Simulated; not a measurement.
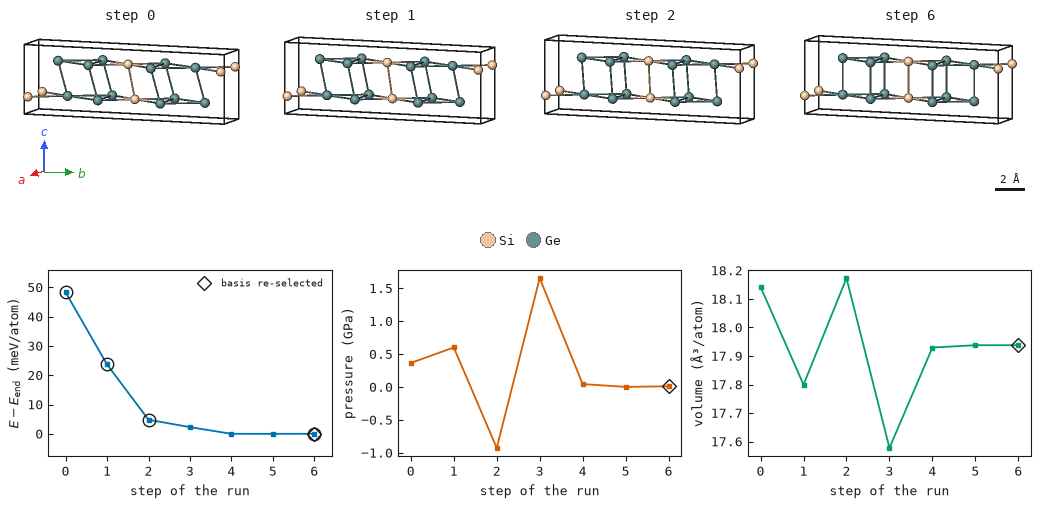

Frames of a relaxation of crystalline SiGe2 (a generated structure, set up in Cmcm), marked on the history of the run. The picture is a ball-and-stick view of the conventional cell (2 times the calculation's cell), seen slightly off an axis. Lengths and directions refer to the drawn axes.

Level of theory: DFT PBE, scalar-relativistic, plane waves, PAW. Settings: plane-wave cutoff 420 eV; k-point mesh 14 × 14 × 8; occupations gaussian; smearing width 0.1 eV; no spin polarisation; cell and atoms relaxed; force threshold 0.01 eV/Å; at most 80 steps.

**Describe the path.**

The largest moves relative to the cell, 0.40 Å, are those of Ge atoms. By element the largest moves are Ge 0.40 Å, Si 0.25 Å. The drawn cell changes as follows: a 2.896 → 2.812 Å (−2.9 %), b 15.134 → 14.646 Å (−3.2 %), c 4.967 → 5.227 Å (+5.2 %); the volume changes by −1.1 %. Near-neighbour distances that change, for instance: Ge–Ge 3.187 → 2.988 Å, Ge–Si 2.858 → 2.733 Å, Ge–Ge 2.896 → 2.812 Å, Si–Si 2.537 → 2.614 Å. Bond angles that change, for instance: Ge–Ge–Ge 147.8° → 180.0°, Si–Si–Si 156.4° → 180.0°, Si–Ge–Ge 76.2° → 90.0°. The space group (tolerance 0.01 Å) goes from Cmcm (No. 63) to Cmmm (No. 65). After 5 accepted moves (6 points after the start) the energy has fallen by 48.3 meV per atom. The largest force component goes from 0.19 to 0.00052 eV/Å. The pressure goes from 0.37 to 0.01 GPa. The SCF was repeated once at an unchanged geometry on a basis and grid sized afresh for the cell, which shifted the energy by less than 0.05 meV per atom at most. Energy changes below include the shifts from bases selected anew. From step 0 to 1: Ge atoms move most (0.15 Å), volume −1.9 %, energy −24.6 meV per atom. From step 1 to 2: Ge atoms move most (0.19 Å), volume +2.1 %, energy −18.9 meV per atom. From step 2 to 6: Ge atoms move most (0.10 Å), volume −1.3 %, energy −4.8 meV per atom.

```tsv
step	E − E(0), meV/atom	largest force component, eV/Å	pressure, GPa	volume, Å³/atom	note
0	0.00	0.1904	0.37	18.142	
1	-24.64	0.3084	0.60	17.799	
2	-43.50	0.1333	-0.93	18.173	
3	-46.03	0.0460	1.65	17.577	
4	-48.31	0.0045	0.04	17.930	
5	-48.31	0.0005	0.00	17.938	
6	-48.30	0.0005	0.01	17.938	same geometry, new basis
```

The PBE cell relaxation behind this (6 atoms in its input) needed 9.1 min on one thread of Arm Neoverse V1, with a peak memory of 1 GiB. Command: `dft run input.yaml --threads 1 --pin off --max-ram 2560MiB --backend cpu --events-out ev --progress --plain --runs-dir out`. The host was shared, so the time is rough. The program was a development build.
